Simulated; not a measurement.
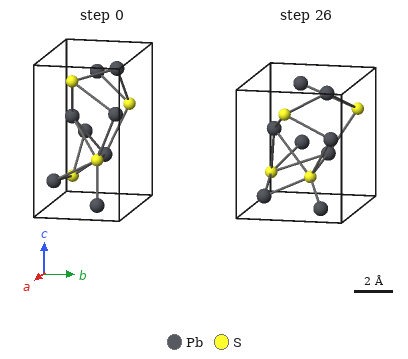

The structure of a crystal of Pb2S (a generated structure, set up in P2_12_12_1) before (left) and after (right) a relaxation, at one scale.

The picture is a ball-and-stick view of the cell of the calculation, seen slightly off an axis.

The start is a swapped structure.

The calculation used DFT, PAW plane waves, LDA. (plane-wave cutoff 420 eV; k-point mesh 4 × 6 × 3; occupations gaussian; smearing width 0.0315 eV; no spin polarisation; cell and atoms relaxed; force threshold 0.03 eV/Å; at most 40 steps)

Q: Summarise the run.

A: The largest moves relative to the cell, 0.87 Å, are those of S atoms. Largest moves by element: S 0.87 Å, Pb 0.69 Å. Cell: a 7.554 → 7.846 Å (+3.9 %), b 4.659 → 5.720 Å (+22.8 %), c 8.194 → 6.915 Å (−15.6 %). Volume +7.6 %. Near-neighbour distances that change, for instance: Pb–S 4.370 → 3.148 Å, Pb–S 2.741 → 3.378 Å, Pb–S 3.211 → 2.833 Å, Pb–Pb 2.930 → 3.307 Å. Among the angles between lasting bonds that change: Pb–S–Pb 123.3° → 81.8°, S–Pb–S 96.7° → 126.7°, Pb–S–Pb 119.2° → 148.7°. The space group stays P2_12_12_1 (No. 19). After 23 accepted moves (26 points after the start) the energy has fallen by 247 meV per atom. The largest force component goes from 1.1 to 0.022 eV/Å. Pressure: 8.55 GPa at the start and 0.02 GPa at the end. The line search rejected the trial step at point 10 of the run, counted from 0. The SCF was repeated twice at an unchanged geometry on a basis and grid sized afresh for the cell, which shifted the energy by 3.0 meV per atom at most.

Run time: the run behind this (12 atoms in its input) took 17 min on 2 threads (processor not recorded). The command was `dft run input.yaml --threads 2 --pin off --max-ram 3584MiB --backend cpu --events-out ev --progress --plain --runs-dir out`. The program was a development build.
